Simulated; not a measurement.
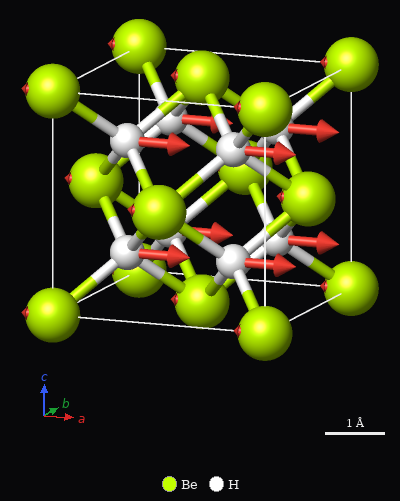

The lowest optical mode of a crystal of BeH2 (a generated structure) at a fixed volume, space group Fm-3m (No. 225), at the zone centre. The red arrows are the displacements of the atoms (eigenvector over the root of the mass), of arbitrary overall length and sign. The picture is a ball-and-stick view of the conventional cell (4 times the calculation's cell), seen slightly off an axis. Lengths and directions refer to the drawn axes.

Method: DFT LDA, scalar-relativistic, plane waves, PAW. Set-up: plane-wave cutoff 420 eV; k-point mesh 18 × 18 × 18; occupations fermi dirac; smearing width 0.15 eV; no spin polarisation.

The frequencies depend somewhat on the k-mesh and the smearing.

Is this crystal at a minimum with respect to the drawn distortion?

Answer. Yes: this softest mode has a real frequency, and so have all others here. That speaks for this wave vector alone: the rest of the zone wasn't checked in this run. This is the T₁u mode (triply degenerate; one member of the set is drawn) at 448 cm⁻¹, the lowest optical level, infrared-active by symmetry. The H sublattice moves against the Be sublattice, along a; the kinetic energy is shared as H 82 %, Be 18 %. The crystal is a metal, so free carriers screen the infrared response.

Time and hardware: the LDA phonon run behind this needed 17 s of wall time on one thread of Arm Neoverse N1, with a peak memory of 0.39 GiB. Command: `dft run input.yaml --threads 1 --pin off --max-ram 1228MiB --backend cpu --events-out ev --progress --plain --runs-dir out`. The host was shared, so the time is rough. The program was a development build.
